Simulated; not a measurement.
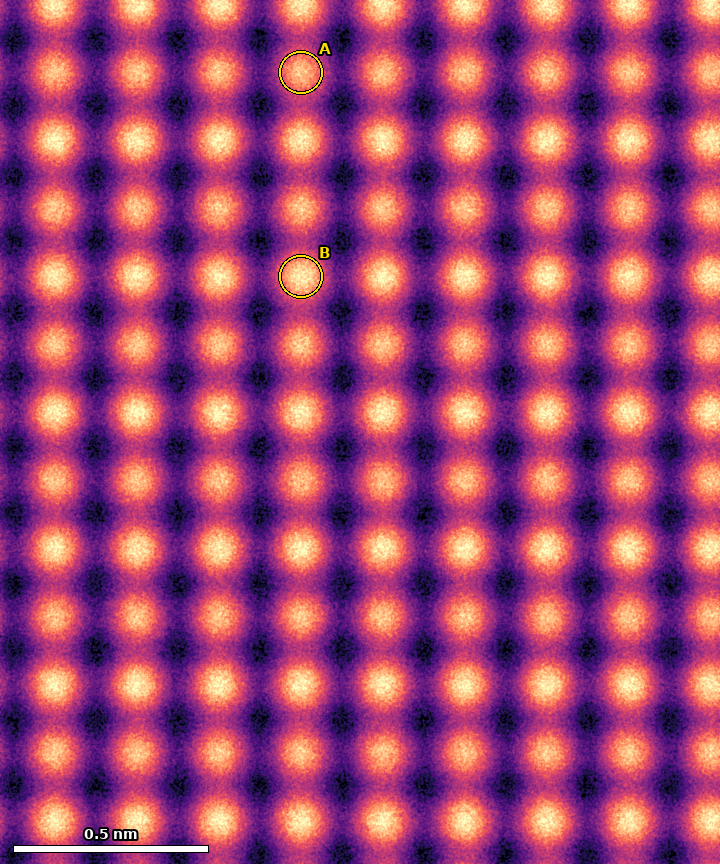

Z-contrast image of CdTe (P6_3/mmc, No. 194) along [210]. Simulated incoherent Z contrast: every atom adds Z^1.7 spread by a probe of 1.20 Å full width; channelling and multiple scattering are left out. The display is stretched by a gamma of 0.65; percentages refer to the linear signal. Shot noise was added. Model: coordinates from a relaxation with DFT PBEsol, scalar-relativistic, plane waves, PAW; the starting structure was generated, so it need not be a known form of this composition.

```cif
data_structure
_symmetry_space_group_name_H-M 'P6_3/mmc'
_symmetry_Int_Tables_number 194
_cell_length_a 4.2363
_cell_length_b 4.2363
_cell_length_c 7.0294
_cell_angle_alpha 90.000
_cell_angle_beta 90.000
_cell_angle_gamma 120.000
_cell_volume 109.25
loop_
_atom_site_label
_atom_site_type_symbol
_atom_site_symmetry_multiplicity
_atom_site_Wyckoff_symbol
_atom_site_fract_x
_atom_site_fract_y
_atom_site_fract_z
_atom_site_occupancy
Cd1 Cd 2 a 0.00000 0.00000 0.00000 1
Te1 Te 2 c 0.33333 0.66667 0.25000 1
```

Question: Name the elements in each circled column.

Answer: A: Cd (1 Cd per 7.34 Å along the beam; about 85 % of the brightest peak). B: Te (1 Te per 7.34 Å along the beam; the brightest kind). Brightness is counted from the darkest point of the image.

The PBEsol cell relaxation behind this (4 atoms in its input) needed 60 s of wall time on one thread of Intel Xeon Platinum 8488C (Sapphire Rapids), with a peak memory of 0.62 GiB. Command: `dft run input.yaml --threads 1 --pin off --max-ram 2560MiB --backend cpu --events-out ev --progress --plain --runs-dir out`. The host was shared, and the program was a development build.
